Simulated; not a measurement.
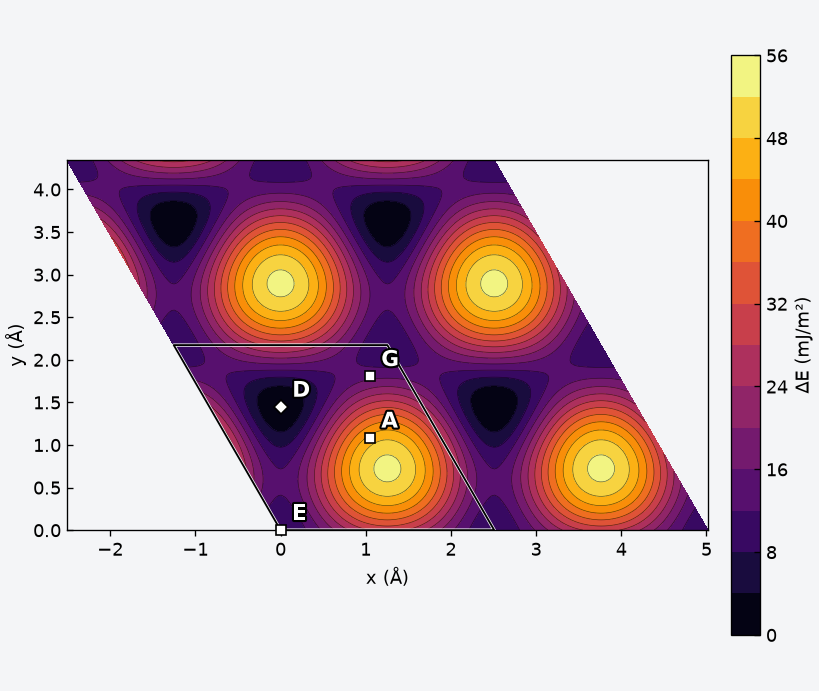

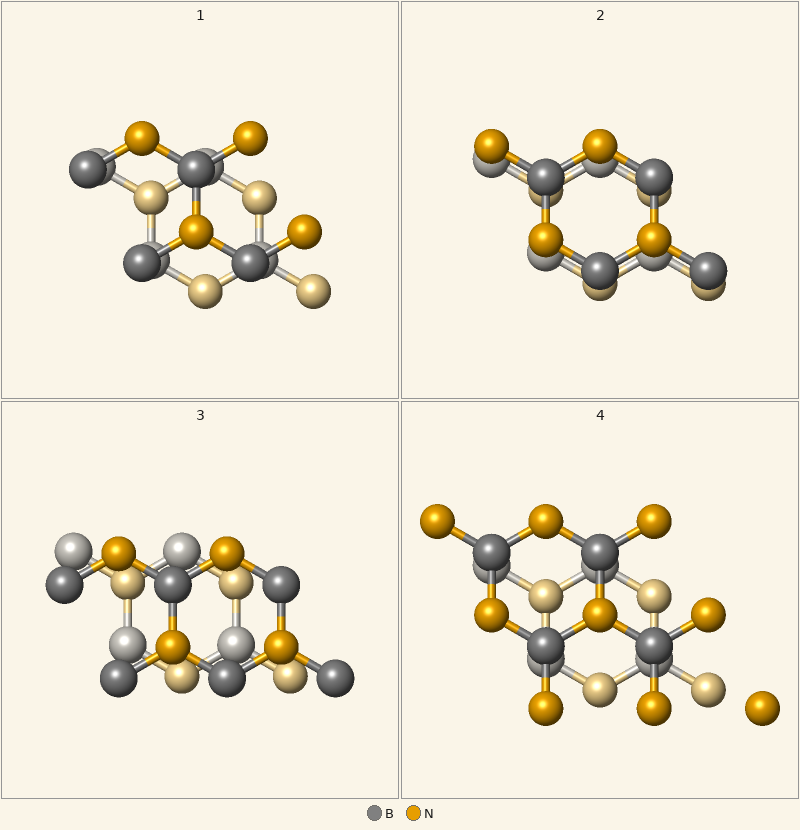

A bilayer of two BN sheets of the honeycomb type, the upper one turned by 180 degrees about the normal (4 atoms in the cell). The upper layer of a bilayer is slid over the lower one; relaxed at each slide: the heights of all atoms; the origin of the map has B3 above B1. Places are given modulo a cell vector. The map is drawn in real space over the plane of the slide. Grid: 6 × 6 points; 10 points were computed and 26 follow by symmetry. All energies are given in mJ/m² relative to the lowest grid point. Theory: DFT PBE+D3(BJ), scalar-relativistic, plane waves, PAW. Settings: cutoff 420 eV, k-mesh 12×12×1, gaussian smearing 0.05 eV, no spin polarisation.

The picture shows filled contours, the outline of one cell of the 2 × 2 shown, lettered points. Between grid points the surface is interpolated. The numbered pictures are the structures at these points, in random order. They are seen from 5° off the normal. The lower layer is drawn fainter.

> Which structure belongs to which point?

A is structure 3: (4/6, 3/6) of the cell vectors, 45.0 mJ/m²; D is structure 2: (2/6, 4/6) of the cell vectors, 0.0 mJ/m²; E is structure 4: (0/6, 0/6) of the cell vectors, 8.9 mJ/m²; G is structure 1: (5/6, 5/6) of the cell vectors, 14.6 mJ/m².

PAW datasets: the set soft_1.

Time and hardware: a run of the calculation behind this (4 atoms in its input) took 5.1 min on one thread of Arm Neoverse V1. Command: `dft run input.yaml --threads 1 --pin off --max-ram 3072MiB --backend cpu --events-out ev --progress --plain --runs-dir out`. The host was shared, and the program was a development build.
